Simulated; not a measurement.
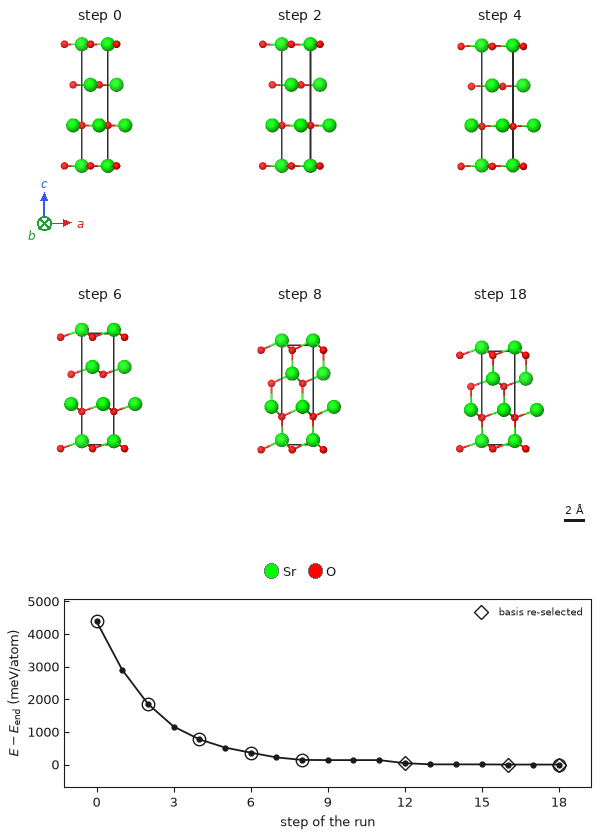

Frames of a relaxation of a crystal of SrO (built on the BN-160 type type), marked on the history of the run. A ball-and-stick model of the conventional cell (3 times the calculation's cell), seen along the b axis. Lengths and directions refer to the drawn axes.

Theory: DFT, PBEsol, plane waves, PAW. (plane-wave cutoff 420 eV; k-point mesh 8 × 8 × 8; occupations fermi dirac; smearing width 0.03 eV; no spin polarisation; cell and atoms relaxed; force threshold 0.01 eV/Å; at most 120 steps)

What happens along the run?

The largest moves relative to the cell, 0.40 Å, are those of Sr and O atoms. By element the largest moves are O 0.40 Å, Sr 0.40 Å. The volume changes by +23.1 %, with a = b 3.092 → 3.914 Å (+26.6 %), c 12.502 → 9.603 Å (−23.2 %). Among the contacts that change: O–Sr 4.164 → 2.399 Å, Sr–Sr 3.092 → 3.914 Å, O–Sr 1.785 → 2.398 Å. New bonds form: O–Sr (4.16 → 2.40 Å). Bond angles that change, for instance: O–Sr–O 120.0° → 109.4°, Sr–O–Sr 120.0° → 109.4°. The space group (tolerance 0.01 Å) goes from R3m (No. 160) to F-43m (No. 216). Over 15 accepted moves (18 points after the start) the energy falls by 4386 meV per atom. The largest force component goes from 0.083 to 0.0008 eV/Å. The pressure goes from 111.76 to 0.01 GPa. The SCF was repeated 3 times at an unchanged geometry on a basis and grid sized afresh for the cell, which shifted the energy by 93.6 meV per atom at most. The run took 32 s on 2 threads of Arm Neoverse V1, on a shared host, peak memory 0.34 GiB. From step 0 to 2: volume +20.4 %, energy −2525 meV per atom. From step 2 to 4: Sr and O atoms move most (0.05 Å), volume +17.1 %, energy −1085 meV per atom. From step 4 to 6: Sr and O atoms move most (0.33 Å), volume −2.0 %, energy −409 meV per atom. From step 6 to 8: Sr and O atoms move most (0.16 Å), volume −15.1 %, energy −223 meV per atom. From step 8 to 18: Sr and O atoms move most (0.07 Å), volume +4.9 %, energy −143 meV per atom.

```json
{"step": "0", "E − E(0), meV/atom": "0.00", "largest force component, eV/Å": "0.0826", "pressure, GPa": "111.76", "volume, Å³/atom": "17.249", "note": ""}
{"step": "1", "E − E(0), meV/atom": "-1481.11", "largest force component, eV/Å": "0.0976", "pressure, GPa": "75.75", "volume, Å³/atom": "18.971", "note": ""}
{"step": "2", "E − E(0), meV/atom": "-2525.46", "largest force component, eV/Å": "0.1619", "pressure, GPa": "48.92", "volume, Å³/atom": "20.776", "note": ""}
{"step": "3", "E − E(0), meV/atom": "-3219.29", "largest force component, eV/Å": "0.3064", "pressure, GPa": "28.32", "volume, Å³/atom": "22.620", "note": ""}
{"step": "4", "E − E(0), meV/atom": "-3610.92", "largest force component, eV/Å": "0.5423", "pressure, GPa": "11.41", "volume, Å³/atom": "24.322", "note": ""}
{"step": "5", "E − E(0), meV/atom": "-3863.34", "largest force component, eV/Å": "0.7298", "pressure, GPa": "-3.40", "volume, Å³/atom": "25.155", "note": ""}
{"step": "6", "E − E(0), meV/atom": "-4020.00", "largest force component, eV/Å": "0.4722", "pressure, GPa": "-7.07", "volume, Å³/atom": "23.828", "note": ""}
{"step": "7", "E − E(0), meV/atom": "-4165.54", "largest force component, eV/Å": "0.2944", "pressure, GPa": "-6.40", "volume, Å³/atom": "21.959", "note": ""}
{"step": "8", "E − E(0), meV/atom": "-4242.70", "largest force component, eV/Å": "0.1569", "pressure, GPa": "-2.01", "volume, Å³/atom": "20.242", "note": ""}
{"step": "9", "E − E(0), meV/atom": "-4248.62", "largest force component, eV/Å": "0.0499", "pressure, GPa": "0.32", "volume, Å³/atom": "19.791", "note": ""}
{"step": "10", "E − E(0), meV/atom": "-4248.70", "largest force component, eV/Å": "0.0032", "pressure, GPa": "0.05", "volume, Å³/atom": "19.830", "note": ""}
{"step": "11", "E − E(0), meV/atom": "-4248.69", "largest force component, eV/Å": "0.0002", "pressure, GPa": "0.00", "volume, Å³/atom": "19.838", "note": ""}
{"step": "12", "E − E(0), meV/atom": "-4342.26", "largest force component, eV/Å": "0.0074", "pressure, GPa": "4.49", "volume, Å³/atom": "19.838", "note": "same geometry, new basis"}
{"step": "13", "E − E(0), meV/atom": "-4378.58", "largest force component, eV/Å": "0.0165", "pressure, GPa": "0.82", "volume, Å³/atom": "20.927", "note": ""}
{"step": "14", "E − E(0), meV/atom": "-4379.69", "largest force component, eV/Å": "0.0043", "pressure, GPa": "-0.04", "volume, Å³/atom": "21.189", "note": ""}
{"step": "15", "E − E(0), meV/atom": "-4379.74", "largest force component, eV/Å": "0.0006", "pressure, GPa": "0.00", "volume, Å³/atom": "21.176", "note": ""}
{"step": "16", "E − E(0), meV/atom": "-4385.47", "largest force component, eV/Å": "0.0015", "pressure, GPa": "0.18", "volume, Å³/atom": "21.176", "note": "same geometry, new basis"}
{"step": "17", "E − E(0), meV/atom": "-4385.60", "largest force component, eV/Å": "0.0009", "pressure, GPa": "0.01", "volume, Å³/atom": "21.233", "note": ""}
{"step": "18", "E − E(0), meV/atom": "-4385.74", "largest force component, eV/Å": "0.0008", "pressure, GPa": "0.01", "volume, Å³/atom": "21.233", "note": "same geometry, new basis"}
```
